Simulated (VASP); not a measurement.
```cif
data_structure
_symmetry_space_group_name_H-M 'P 1'
_symmetry_Int_Tables_number 1
_cell_length_a 5.9508
_cell_length_b 5.9508
_cell_length_c 5.9508
_cell_angle_alpha 90.000
_cell_angle_beta 90.000
_cell_angle_gamma 90.000
_cell_volume 210.73
loop_
_atom_site_label
_atom_site_type_symbol
_atom_site_fract_x
_atom_site_fract_y
_atom_site_fract_z
_atom_site_occupancy
Mg1 Mg 0.00000 0.00000 0.00000 1
Mg2 Mg 0.50000 0.50000 0.00000 1
Mg3 Mg 0.50000 0.00000 0.50000 1
Mg4 Mg 0.00000 0.50000 0.50000 1
Te1 Te 0.50000 0.00000 0.00000 1
Te2 Te 0.00000 0.50000 0.00000 1
Te3 Te 0.00000 0.00000 0.50000 1
Te4 Te 0.50000 0.50000 0.50000 1
```

Space group Fm-3m; started from the rocksalt prototype, which need not be the ambient phase.

Theory: VASP, DFT, PBEsol, plane waves, PAW.

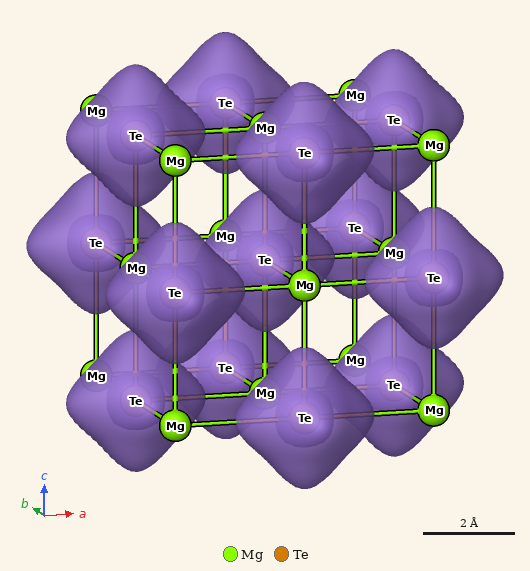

MgTe. Isosurface of the electron localisation function at 0.8 (purple), seen slightly off an axis. Only the valence region is drawn (cores and ρ < 0.01 e/Å³ removed). Sticks mark near contacts.

In a PAW calculation such maps are meaningful between the atoms, not at the nuclei.

Where are the electrons localised?

The ELF exceeds this value in four regions wrapped around Te (the valence shell of each), counted in one cell of 8 atoms. Any copies at cell faces, edges or corners count once. Profiles from the grid: Mg–Te (2.98 Å): the ELF is about 0.85 at the midpoint.

Metal or insulator at this level of theory?

It is gapped, with a Kohn–Sham gap of 0.42 eV at the computed k-points, an upper bound to the gap of this method.

The PBEsol single point behind this (2 atoms in its input) took 16 s of wall time on one MPI rank of Intel Xeon Platinum 8488C. The command was `mpirun -np 1 vasp_std`. The host was shared with other jobs.
